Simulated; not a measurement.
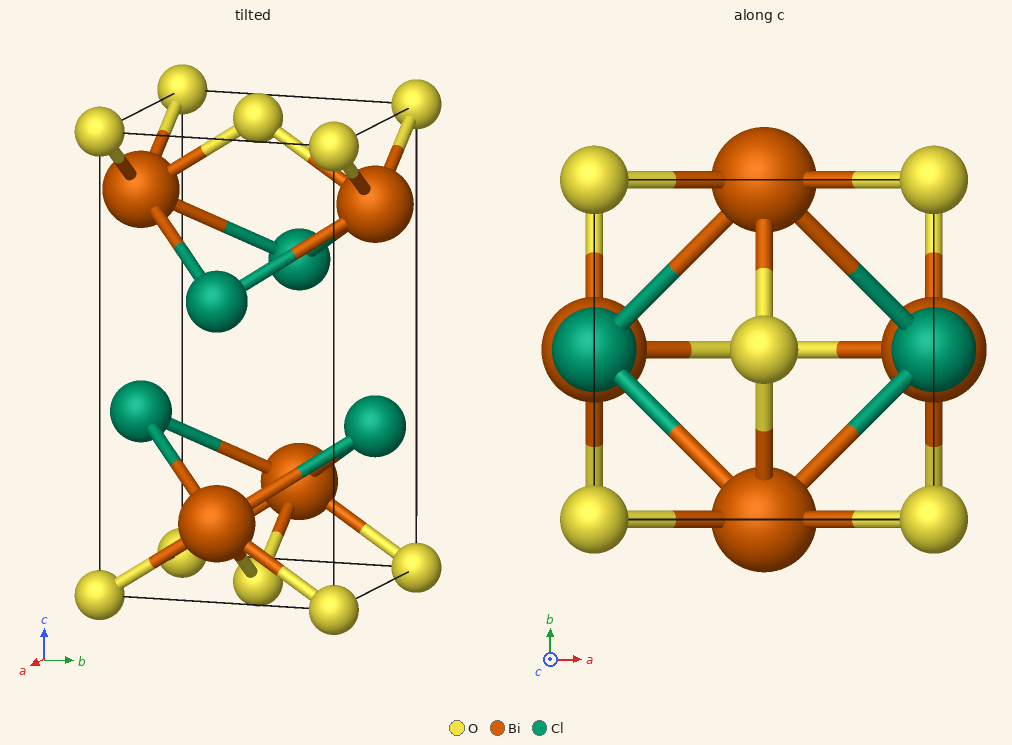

Ball-and-stick representation of a periodic structure, projected slightly off an axis and along the c axis. The conventional unit cell is outlined; an atom on or near a face, edge or corner is repeated at each equivalent position.

BiClO, PbFCl type, space group P4/nmm (No. 129), a = 3.887 Å, b = 3.887 Å, c = 7.375 Å, α = 90.00°, β = 90.00°, γ = 90.00°. The initial geometry was a structure type filled with these elements by a generator (whether the compound takes this form wasn't checked). Earlier steps of the study may have refined or changed the cell and positions. A calculation with the program used it as input.

This one geometry was computed with an electronic-structure code (DFT, plane waves, PAW) at six levels of theory: r2SCAN, PBE, dielectric-dependent PBE0 (fraction 1/eps_inf of PBE), HSE06, PBE with spin-orbit coupling and Hartree-Fock.

**Which level gives the highest pressure at this volume, and what does that say about its equilibrium volume?**

Highest: PBE (4.1 GPa) and PBE with spin-orbit coupling (4.5 GPa), which points to the largest equilibrium volume. Lowest, with the smallest volume: HSE06 (0.4 GPa). Levels within 0.5 GPa of each other can't be told apart.

**How does the band gap change with the level of theory?**

PBE with spin-orbit coupling: a gap of 2.30 eV, indirect; PBE: a gap of 2.61 eV, indirect; r2SCAN: a gap of 3.02 eV, indirect; HSE06: a gap of 3.58 eV, indirect; dielectric-dependent PBE0 (fraction 1/eps_inf of PBE): a gap of 3.70 eV, indirect; Hartree-Fock: a gap of 10.02 eV, indirect.

**Collect the results in a table.**

| level | cutoff (eV) | k-mesh of the run's cell | gap (eV) | pressure (GPa) |
| --- | --- | --- | --- | --- |
| r2SCAN | 500 | 6×6×4 | 3.02 | 1.3 |
| PBE | 420 | 6×6×4 | 2.61 | 4.1 |
| dielectric-dependent PBE0 (fraction 1/eps_inf of PBE) | 420 | 4×4×2 | 3.70 | 1.6 |
| HSE06 | 420 | 4×4×2 | 3.58 | 0.4 |
| PBE with spin-orbit coupling | 420 | 6×6×4 | 2.30 | 4.5 |
| Hartree-Fock | 420 | 4×4×2 | 10.02 | 3.0 |

Gaps are taken on the k-mesh, the band path or extra points of each run.

Run times: 6 timed runs behind this (inputs of 6 atoms) needed 3.7 to 53 s of wall time each (median 28 s), on 4 threads of Arm Neoverse V1. Of these: PBE band structure, 3.7 s; r2SCAN single point, 5.1 s; HSE06 single point, 39 s. Launch command: `dft run input.yaml --threads 4 --pin off --max-ram 7372MiB --backend cpu --events-out ev --progress --plain --runs-dir out`. The times give a sense of scale, and aren't a controlled comparison. The hosts were shared with other jobs. The program was a development build.
